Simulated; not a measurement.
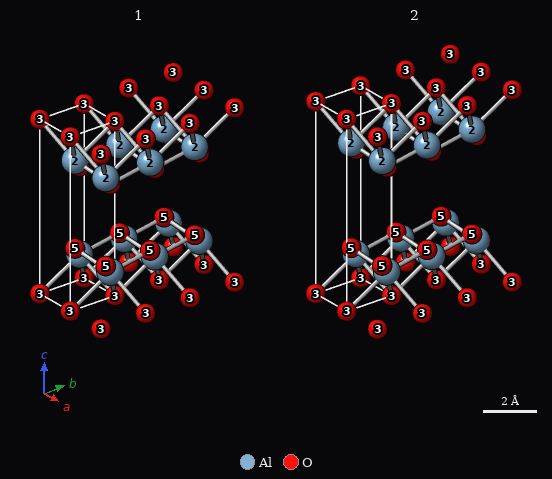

Two geometries of a crystal of Al$_{2}$O$_{3}$ (built on the A-type La2O3 type), drawn at one scale. One is the start of a relaxation, the other its converged end. Style: ball-and-stick. Shown: the cell of the calculation, repeated 2 × 3 × 1 with one cell outlined, slightly off an axis.

These are results of an electronic-structure code, DFT, r2SCAN, plane waves, PAW, not measurements. Set-up: plane-wave cutoff 500 eV; k-point mesh 12 × 12 × 4; occupations fermi dirac; smearing width 0.02 eV; no spin polarisation; cell and atoms relaxed; force threshold 0.005 eV/Å.

Which of the two is the end point?

Structure 1 is the relaxed one. The largest moves relative to the cell, 0.16 Å, are those of O atoms. Largest moves by element: O 0.16 Å, Al 0.11 Å. The volume changes by −10.8 %, with a = b 2.888 → 2.864 Å (−0.8 %), c 7.530 → 6.833 Å (−9.3 %). Among the contacts that change: Al–O 2.162 → 2.142 Å, Al–O 1.801 → 1.783 Å. The space group stays P-3m1 (No. 164). Over 6 accepted moves (7 points after the start) the energy falls by 10.4 meV per atom. Largest force component: 0.42 eV/Å at the start, 0.002 eV/Å at the end. Pressure: −5.76 GPa at the start and 0.03 GPa at the end. At 1 point the geometry stayed and the basis and grid were re-selected for the new cell (energy shift of 0.6 meV per atom at most each time).

Limits of the set-up: without a dispersion correction the spacing of layers or molecules that only dispersion holds together is unreliable.

Time and hardware: the r2SCAN relaxation behind this (5 atoms in its input) took 17 s of wall time on 2 threads of AMD EPYC 7R13 (Zen 3), with a peak memory of 0.67 GiB. Command: `dft run input.yaml --threads 2 --pin off --max-ram 28569MiB --backend cpu --events-out ev --progress --plain --runs-dir out`. The host was shared with other jobs. The program was a development build.
